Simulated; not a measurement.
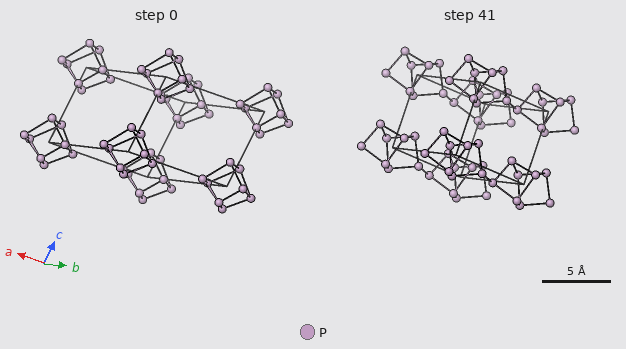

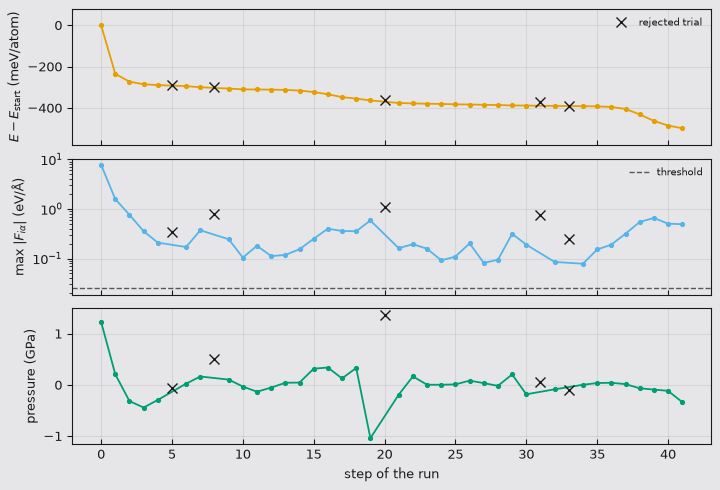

First and last geometry of a relaxation of crystalline P (a generated structure, set up in P1) (coarse preliminary run), with the history of the run. A ball-and-stick model of the cell of the calculation, seen from a free direction.

The calculation used DFT PBE, scalar-relativistic, plane waves, PAW.

Input file:
```yaml
crystal:
  lattice:
    - [-4.983867962, 4.7605431797, 5.0790149256]
    - [4.9578177612, -4.8050320995, 5.0974536446]
    - [4.9618345445, 4.782998682, -5.1235038454]
  atoms:
    - { symbol: P, position: [0.2327492133, -0.013800211, -0.0098499661] }
    - { symbol: P, position: [0.7963305168, 0.7974747671, 0.7694038729] }
    - { symbol: P, position: [0.0110904872, 0.2210289287, -0.0095181726] }
    - { symbol: P, position: [-0.0280592162, 0.0099437781, 0.2482134093] }
    - { symbol: P, position: [0.0100537318, 0.7651347152, 0.0124636224] }
    - { symbol: P, position: [0.2403513853, 0.2259371407, 0.2403816463] }
    - { symbol: P, position: [0.74407539, 0.0031469871, -0.0388660881] }
    - { symbol: P, position: [-0.0065915083, -0.0088661059, 0.7877716759] }
basis:
  ecutwfc: 420
kpoints:
  mp_grid: { grid: [2, 2, 2] }
hamiltonian:
  xc: pbe
scf:
  occupations: { method: gaussian, width: 0.1 }
  lower_state_search: "off"
output:
  forces: true
  stress: true
  eigenvalues: true
relax:
  adjacent_minimum: "off"
  f_tol: 0.025
  max_steps: 60
  cell: { stress_tol: 0.25 }
```

Launched with:
```bash
dft run input.yaml --threads 1 --pin off --max-ram 2048MiB --backend cpu --events-out ev --progress --plain --runs-dir out
```

### What do the curves and the structures tell?

The run was cut off at its time limit before the relaxation converged, so the last structure is only a point on the way. The largest move relative to the cell is that of P4, 1.40 Å along [−2 3 −1]. Cell: a 8.561 → 6.423 Å (−25.0 %), b 8.582 → 8.392 Å (−2.2 %), c 8.588 → 8.366 Å (−2.6 %), α 109.4° → 121.8°, β 112.4° → 109.7°, γ 107.2° → 91.4°. Volume −27.5 %. Near-neighbour distances that change, for instance: P1–P7 4.441 → 2.234 Å, P3–P4 3.341 → 2.228 Å, P5–P6 3.266 → 2.275 Å, P3–P7 2.347 → 3.071 Å. New near contacts form: P1–P7 (4.44 → 2.23 Å), P3–P4 (3.34 → 2.23 Å), P5–P6 (3.27 → 2.28 Å). Near contacts open: P3–P7 (2.35 → 3.07 Å). Among the angles between lasting bonds that change: P1–P6–P3 85.0° → 94.0°, P1–P8–P2 96.8° → 88.7°, P6–P3–P8 91.4° → 83.6°. The space group stays P1 (No. 1). Over 36 accepted moves (41 points after the start) the energy falls by 498 meV per atom. Largest force component: 7.8 eV/Å at the start, 0.49 eV/Å at the end. Pressure: 1.23 GPa at the start and −0.33 GPa at the end. The line search rejected the trial steps at points 5, 8, 20, 31, 33 of the run, counted from 0. Cost: 4.8 min on 1 thread of Intel(R) Xeon(R) Platinum 8375C CPU @ 2.90GHz (Ice Lake), on a shared host, peak memory 0.64 GiB.

```json
{"step": "0", "E − E(0), meV/atom": "0.00", "largest force component, eV/Å": "7.8265", "pressure, GPa": "1.23", "volume, Å³/atom": "60.210", "note": ""}
{"step": "1", "E − E(0), meV/atom": "-235.13", "largest force component, eV/Å": "1.5834", "pressure, GPa": "0.21", "volume, Å³/atom": "59.893", "note": ""}
{"step": "2", "E − E(0), meV/atom": "-273.05", "largest force component, eV/Å": "0.7648", "pressure, GPa": "-0.32", "volume, Å³/atom": "60.333", "note": ""}
{"step": "3", "E − E(0), meV/atom": "-285.43", "largest force component, eV/Å": "0.3562", "pressure, GPa": "-0.44", "volume, Å³/atom": "60.382", "note": ""}
{"step": "4", "E − E(0), meV/atom": "-289.52", "largest force component, eV/Å": "0.2095", "pressure, GPa": "-0.29", "volume, Å³/atom": "60.102", "note": ""}
{"step": "5", "E − E(0), meV/atom": "-289.51", "largest force component, eV/Å": "0.3504", "pressure, GPa": "-0.06", "volume, Å³/atom": "58.150", "note": "rejected"}
{"step": "6", "E − E(0), meV/atom": "-294.76", "largest force component, eV/Å": "0.1707", "pressure, GPa": "0.03", "volume, Å³/atom": "58.967", "note": ""}
{"step": "7", "E − E(0), meV/atom": "-299.93", "largest force component, eV/Å": "0.3716", "pressure, GPa": "0.16", "volume, Å³/atom": "57.459", "note": ""}
{"step": "8", "E − E(0), meV/atom": "-299.33", "largest force component, eV/Å": "0.8090", "pressure, GPa": "0.50", "volume, Å³/atom": "55.332", "note": "rejected"}
{"step": "9", "E − E(0), meV/atom": "-306.45", "largest force component, eV/Å": "0.2455", "pressure, GPa": "0.10", "volume, Å³/atom": "56.507", "note": ""}
{"step": "10", "E − E(0), meV/atom": "-310.27", "largest force component, eV/Å": "0.1046", "pressure, GPa": "-0.03", "volume, Å³/atom": "55.645", "note": ""}
{"step": "12", "E − E(0), meV/atom": "-311.57", "largest force component, eV/Å": "0.1120", "pressure, GPa": "-0.05", "volume, Å³/atom": "53.365", "note": ""}
{"step": "13", "E − E(0), meV/atom": "-312.67", "largest force component, eV/Å": "0.1181", "pressure, GPa": "0.04", "volume, Å³/atom": "51.488", "note": ""}
{"step": "15", "E − E(0), meV/atom": "-323.21", "largest force component, eV/Å": "0.2505", "pressure, GPa": "0.32", "volume, Å³/atom": "43.336", "note": ""}
{"step": "17", "E − E(0), meV/atom": "-347.67", "largest force component, eV/Å": "0.3599", "pressure, GPa": "0.13", "volume, Å³/atom": "38.369", "note": ""}
{"step": "18", "E − E(0), meV/atom": "-354.99", "largest force component, eV/Å": "0.3551", "pressure, GPa": "0.33", "volume, Å³/atom": "36.494", "note": ""}
{"step": "20", "E − E(0), meV/atom": "-360.45", "largest force component, eV/Å": "1.0915", "pressure, GPa": "1.37", "volume, Å³/atom": "36.414", "note": "rejected"}
{"step": "21", "E − E(0), meV/atom": "-376.14", "largest force component, eV/Å": "0.1616", "pressure, GPa": "-0.19", "volume, Å³/atom": "37.190", "note": ""}
{"step": "23", "E − E(0), meV/atom": "-379.66", "largest force component, eV/Å": "0.1576", "pressure, GPa": "0.00", "volume, Å³/atom": "37.314", "note": ""}
{"step": "25", "E − E(0), meV/atom": "-382.55", "largest force component, eV/Å": "0.1095", "pressure, GPa": "0.01", "volume, Å³/atom": "37.614", "note": ""}
{"step": "26", "E − E(0), meV/atom": "-383.59", "largest force component, eV/Å": "0.2022", "pressure, GPa": "0.08", "volume, Å³/atom": "38.306", "note": ""}
{"step": "28", "E − E(0), meV/atom": "-386.09", "largest force component, eV/Å": "0.0944", "pressure, GPa": "-0.02", "volume, Å³/atom": "38.560", "note": ""}
{"step": "30", "E − E(0), meV/atom": "-388.62", "largest force component, eV/Å": "0.1904", "pressure, GPa": "-0.18", "volume, Å³/atom": "39.422", "note": ""}
{"step": "31", "E − E(0), meV/atom": "-370.07", "largest force component, eV/Å": "0.7433", "pressure, GPa": "0.06", "volume, Å³/atom": "39.572", "note": "rejected"}
{"step": "33", "E − E(0), meV/atom": "-389.77", "largest force component, eV/Å": "0.2511", "pressure, GPa": "-0.10", "volume, Å³/atom": "39.902", "note": "rejected"}
{"step": "34", "E − E(0), meV/atom": "-391.46", "largest force component, eV/Å": "0.0785", "pressure, GPa": "0.00", "volume, Å³/atom": "39.463", "note": ""}
{"step": "36", "E − E(0), meV/atom": "-395.29", "largest force component, eV/Å": "0.1906", "pressure, GPa": "0.04", "volume, Å³/atom": "40.284", "note": ""}
{"step": "38", "E − E(0), meV/atom": "-431.42", "largest force component, eV/Å": "0.5459", "pressure, GPa": "-0.07", "volume, Å³/atom": "41.983", "note": ""}
{"step": "39", "E − E(0), meV/atom": "-462.73", "largest force component, eV/Å": "0.6598", "pressure, GPa": "-0.09", "volume, Å³/atom": "42.966", "note": ""}
{"step": "41", "E − E(0), meV/atom": "-498.32", "largest force component, eV/Å": "0.4935", "pressure, GPa": "-0.33", "volume, Å³/atom": "43.627", "note": ""}
```
